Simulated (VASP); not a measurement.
Geometry relaxation of CoSi (part 2 of 4)

CoSi (P6/mmm, 6 atoms in the cell); Kohn-Sham DFT of a periodic cell, PBE, VASP PAW PBE potentials, recommended, spin-polarised (VASP 6.6.1); cutoff 520 eV, 4×4×5 k-mesh, Gaussian smearing of 0.15 eV, collinear spins. The structure was made by swapping elements on the sites of another compound; it need not be a known phase.

Geometry of the input (Å; fractional positions):
```
4.6832  0.0000  0.0000
-2.3416  4.0557  0.0000
0.0000  0.0000  3.8837
Co 0.0000  0.5000  0.0000
Co 0.5000  0.5000  0.0000
Co 0.5000  0.0000  0.0000
Si 0.6667  0.3333  0.5000
Si 0.3333  0.6667  0.5000
Si 0.0000  0.0000  0.0000
```

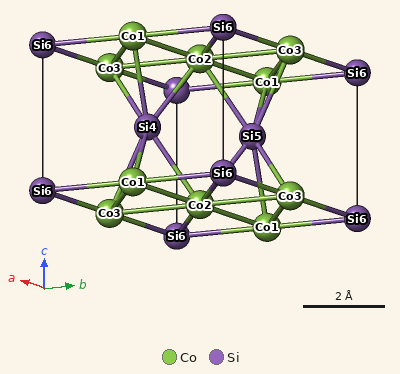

Figure 1. The input geometry (ball-and-stick view of the cell of the calculation, seen at an oblique angle; atoms are numbered from 1 in the order of the input).

### Parts of OUTCAR, continued
```
   k-points           NKPTS =     12   k-points in BZ     NKDIM =     12   number of bands    NBANDS=     26
   number of dos      NEDOS =    301   number of ions     NIONS =      6
   total plane-waves  NPLWV =  18816
   dimension x,y,z NGX =    28 NGY =   28 NGZ =   24
   dimension x,y,z NGXF=    56 NGYF=   56 NGZF=   48
   ions per type =               3   3
   NGX,Y,Z   is equivalent  to a cutoff of   9.94,  9.94, 10.27 a.u.
   NGXF,Y,Z  is equivalent  to a cutoff of  19.88, 19.88, 20.55 a.u.
 SYSTEM =  unknown system
   PREC   = normal    normal or accurate (medium, high low for compatibility)
   ISTART =      0    job   : 0-new  1-cont  2-samecut
   ICHARG =      2    charge: 1-file 2-atom 10-const
   ISPIN  =      2    spin polarized calculation?
   LNONCOLLINEAR =      F non collinear calculations
   LSORBIT =      F    spin-orbit coupling
   LASPH  =      T    aspherical Exc in radial PAW
   ENCUT  =  520.0 eV  38.22 Ry    6.18 a.u.   8.71  8.71  7.22*2*pi/ulx,y,z
   NELM   =     60;   NELMIN=  2; NELMDL= -5     # of ELM steps
   EDIFF  = 0.1E-03   stopping-criterion for ELM
   LREAL  =      F    real-space projection
   EDIFFG = -.8E-01   stopping-criterion for IOM
   NSW    =     24    number of steps for IOM
   IBRION =      2    ionic relax: 0-MD 1-quasi-New 2-CG
   NFREE  =      1    steps in history (QN), initial steepest desc. (CG)
   ISIF   =      3    stress and relaxation
   ISYM   =      2    0-nonsym 1-usesym 2-fastsym
   POTIM  = 0.5000    time-step for ionic-motion
   TEBEG  =    0.0;   TEEND  =   0.0 temperature during run
   PSTRESS=    0.0 pullay stress
   NELECT =      39.0000    total number of electrons
   NUPDOWN=      -1.0000    fix difference up-down
   EMIN   =  10.00;   EMAX   =-10.00  energy-range for DOS
   EFERMI =   0.00;   METHOD = LEGACY
   ISMEAR =     0;   SIGMA  =   0.15  broadening in eV -4-tet -1-fermi 0-gaus
   EFERMI_NEDOS =   21; number of points for ismear=-14 and -15
   IALGO  =     68    algorithm
   IMIX   =      4    mixing-type and parameters
     AMIX     =   0.40;   BMIX     =  1.00
     AMIX_MAG =   1.60;   BMIX_MAG =  1.00
  volume/ion in A,a.u.               =      12.29        82.97
  Fermi-wavevector in a.u.,A,eV,Ry     =   1.323761  2.501545 23.842074  1.752343
  Thomas-Fermi vector in A             =   2.453345
   LORBIT       =     11    0 simple, 1 ext, 2 COOP (PROOUT), +10 PAW based schemes
   GGA     = PE    functional components
   LHFCALC =     F    Hartree Fock is set to
   AEXX    =    0.0000 exact exchange contribution
   IVDW    =     0    specifies the selected vdW correction
   LEPSILON=     F    determine dielectric tensor
   LRPA    =     F    only Hartree local field effects (RPA)
 conjugate gradient relaxation of ions
 spin polarized calculation
 RMM-DIIS sequential band-by-band and
 Gauss-broadening in eV      SIGMA  =   0.15
  energy-cutoff  :      520.00
  volume of cell :       73.77
 maximum number of plane-waves:      1992
   NGX = 17   NGY = 17   NGZ = 15

--------------------------------------- Ionic step        1  -------------------------------------------

 number of electron      39.0000029 magnetization      -0.0573886

 number of electron      39.0000030 magnetization       0.0168416

 Free energy of the ion-electron system (eV)
  ---------------------------------------------------
  ext. energy  EPLUGINS =         0.00000000
  ---------------------------------------------------
  free energy    TOTEN  =       -39.79965207 eV

  energy without entropy =      -39.76055922  energy(sigma->0) =      -39.78010564

------------------------ aborting loop because EDIFF is reached ----------------------------------------

  FORCE on cell =-STRESS in cart. coord.  units (eV):
  Direction    XX          YY          ZZ          XY          YZ          ZX
  --------------------------------------------------------------------------------------
  -------------------------------------------------------------------------------------
  Total        5.9503154      5.9503154     -4.4134008     -0.0000000      0.0000000     -0.0000000
  in kB      129.2379744    129.2379743    -95.8569315     -0.0000002      0.0000000     -0.0000000
  external PRESSURE =      54.2063390 kB  Pullay stress =       0.0000000 kB

 VOLUME and BASIS-vectors are now :
 -----------------------------------------------------------------------------
  energy-cutoff  :      520.00
  volume of cell :       73.77
      direct lattice vectors                 reciprocal lattice vectors
     4.683163350  0.000000000  0.000000000     0.213530882  0.123282112  0.000000000
    -2.341581680  4.055738430  0.000000000     0.000000000  0.246564224  0.000000000
     0.000000000  0.000000000  3.883749240     0.000000000  0.000000000  0.257483153

 POSITION                                       TOTAL-FORCE (eV/Angst)
 -----------------------------------------------------------------------------------
     -1.17079      2.02787      0.00000         0.000000      0.000000      0.000000
      1.17079      2.02787      0.00000         0.000000      0.000000      0.000000
      2.34158      0.00000      0.00000        -0.000000      0.000000      0.000000
      2.34158      1.35191      1.94187         0.000000     -0.000000      0.000000
     -0.00000      2.70383      1.94187        -0.000000      0.000000      0.000000
      0.00000      0.00000      0.00000        -0.000000      0.000000      0.000000
 -----------------------------------------------------------------------------------
    total drift:                                0.000000      0.000000     -0.000000

  FREE ENERGIE OF THE ION-ELECTRON SYSTEM (eV)
  ---------------------------------------------------
  free  energy   TOTEN  =       -39.7996520669 eV

  energy  without entropy=      -39.7605592195  energy(sigma->0) =      -39.78010564

--------------------------------------- Ionic step        2  -------------------------------------------

 number of electron      38.9999975 magnetization      -0.0001065

 number of electron      38.9999975 magnetization       0.0006456

------------------------ aborting loop because EDIFF is reached ----------------------------------------

  FORCE on cell =-STRESS in cart. coord.  units (eV):
  Direction    XX          YY          ZZ          XY          YZ          ZX
  --------------------------------------------------------------------------------------
  -------------------------------------------------------------------------------------
  Total       -3.1768061     -3.1768061     -1.1053959      0.0000000      0.0000000     -0.0000000
  in kB      -65.1537805    -65.1537805    -22.6707964      0.0000001      0.0000000     -0.0000000
  external PRESSURE =     -50.9927858 kB  Pullay stress =       0.0000000 kB

 VOLUME and BASIS-vectors are now :
 -----------------------------------------------------------------------------
  energy-cutoff  :      520.00
  volume of cell :       78.12
      direct lattice vectors                 reciprocal lattice vectors
     4.907220720 -0.000000000 -0.000000000     0.203781337  0.117653210 -0.000000000
    -2.453610366  4.249777805 -0.000000000     0.000000000  0.235306420 -0.000000000
     0.000000000  0.000000000  3.745931701     0.000000000  0.000000000  0.266956282

 POSITION                                       TOTAL-FORCE (eV/Angst)
 -----------------------------------------------------------------------------------
     -1.22681      2.12489     -0.00000         0.000000      0.000000      0.000000
      1.22681      2.12489     -0.00000         0.000000     -0.000000      0.000000
      2.45361     -0.00000     -0.00000         0.000000     -0.000000      0.000000
      2.45361      1.41659      1.87297        -0.000000      0.000000     -0.000000
     -0.00000      2.83319      1.87297         0.000000     -0.000000     -0.000000
      4.90722     -0.00000     -0.00000         0.000000      0.000000      0.000000
 -----------------------------------------------------------------------------------
    total drift:                                0.000000      0.000000     -0.000000

  FREE ENERGIE OF THE ION-ELECTRON SYSTEM (eV)
  ---------------------------------------------------
  free  energy   TOTEN  =       -39.9826154845 eV

  energy  without entropy=      -39.9570148762  energy(sigma->0) =      -39.96981518

--------------------------------------- Ionic step        3  -------------------------------------------

 number of electron      39.0000051 magnetization       0.0002675

 number of electron      39.0000051 magnetization      -0.0000130

------------------------ aborting loop because EDIFF is reached ----------------------------------------

  FORCE on cell =-STRESS in cart. coord.  units (eV):
  Direction    XX          YY          ZZ          XY          YZ          ZX
  --------------------------------------------------------------------------------------
  -------------------------------------------------------------------------------------
  Total       -1.2089887     -1.2089887     -2.6984807      0.0000000     -0.0000000      0.0000000
  in kB      -25.2548652    -25.2548652    -56.3692319      0.0000000     -0.0000000      0.0000000
  external PRESSURE =     -35.6263207 kB  Pullay stress =       0.0000000 kB

 VOLUME and BASIS-vectors are now :
 -----------------------------------------------------------------------------
  energy-cutoff  :      520.00
  volume of cell :       76.70
      direct lattice vectors                 reciprocal lattice vectors
     4.833025478 -0.000000000 -0.000000000     0.206909731  0.119459389 -0.000000000
    -2.416512744  4.185522840 -0.000000000     0.000000000  0.238918777 -0.000000000
     0.000000000  0.000000000  3.791569145     0.000000000  0.000000000  0.263743047

 POSITION                                       TOTAL-FORCE (eV/Angst)
 -----------------------------------------------------------------------------------
     -1.20826      2.09276      3.79157        -0.000000      0.000000      0.000000
      1.20826      2.09276      3.79157        -0.000000     -0.000000      0.000000
      2.41651     -0.00000     -0.00000        -0.000000      0.000000      0.000000
      2.41651      1.39517      1.89578         0.000000     -0.000000     -0.000000
     -0.00000      2.79035      1.89578        -0.000000      0.000000      0.000000
     -0.00000      0.00000      0.00000        -0.000000      0.000000      0.000000
 -----------------------------------------------------------------------------------
    total drift:                                0.000000      0.000000     -0.000000

  FREE ENERGIE OF THE ION-ELECTRON SYSTEM (eV)
  ---------------------------------------------------
  free  energy   TOTEN  =       -40.0298313803 eV

  energy  without entropy=      -39.9978038580  energy(sigma->0) =      -40.01381762

--------------------------------------- Ionic step        4  -------------------------------------------

 number of electron      39.0000056 magnetization      -0.0000044

 number of electron      39.0000056 magnetization       0.0000429

------------------------ aborting loop because EDIFF is reached ----------------------------------------

  FORCE on cell =-STRESS in cart. coord.  units (eV):
  Direction    XX          YY          ZZ          XY          YZ          ZX
  --------------------------------------------------------------------------------------
  -------------------------------------------------------------------------------------
  Total       -0.7260670     -0.7260670     -2.4632361      0.0000000     -0.0000000     -0.0000000
  in kB      -15.1822907    -15.1822907    -51.5070498      0.0000000     -0.0000000     -0.0000000
  external PRESSURE =     -27.2905437 kB  Pullay stress =       0.0000000 kB

 VOLUME and BASIS-vectors are now :
 -----------------------------------------------------------------------------
  energy-cutoff  :      520.00
  volume of cell :       76.62
      direct lattice vectors                 reciprocal lattice vectors
     4.829022022 -0.000000000 -0.000000000     0.207081267  0.119558426 -0.000000000
    -2.414511016  4.182055745 -0.000000000     0.000000000  0.239116851 -0.000000000
     0.000000000  0.000000000  3.794031669     0.000000000  0.000000000  0.263571864

 POSITION                                       TOTAL-FORCE (eV/Angst)
 -----------------------------------------------------------------------------------
     -1.20726      2.09103     -0.00000        -0.000000      0.000000     -0.000000
      1.20726      2.09103     -0.00000        -0.000000      0.000000     -0.000000
      2.41451     -0.00000     -0.00000        -0.000000      0.000000     -0.000000
      2.41451      1.39402      1.89702         0.000000     -0.000000      0.000000
     -0.00000      2.78804      1.89702        -0.000000      0.000000     -0.000000
      0.00000      0.00000      0.00000        -0.000000      0.000000     -0.000000
 -----------------------------------------------------------------------------------
    total drift:                                0.000000      0.000000     -0.000000

  FREE ENERGIE OF THE ION-ELECTRON SYSTEM (eV)
  ---------------------------------------------------
  free  energy   TOTEN  =       -40.0296721136 eV

  energy  without entropy=      -39.9972240006  energy(sigma->0) =      -40.01344806

--------------------------------------- Ionic step        5  -------------------------------------------

 number of electron      39.0000028 magnetization      -0.0000326

 number of electron      39.0000028 magnetization       0.0000816

 E-fermi :  10.0036     XC(G=0): -12.0185     alpha+bet :-17.3756

 val. band max:        9.9183830729   @ k =   0.0000   0.0000   0.4000
 cond. band min:      10.0804330488   @ k =   0.2500   0.2500   0.2000
 fundamental gap:      0.1620499760
 Fermi energy:        10.0036090749

 spin component 1
```

Timing: the PBE cell relaxation behind this (6 atoms in its input) needed 1.9 min (wall time) on one MPI rank of AMD EPYC 7R13 (Zen 3). Command: `mpirun -np 1 vasp_std > vasp.out`. The host was shared, so the time is rough.
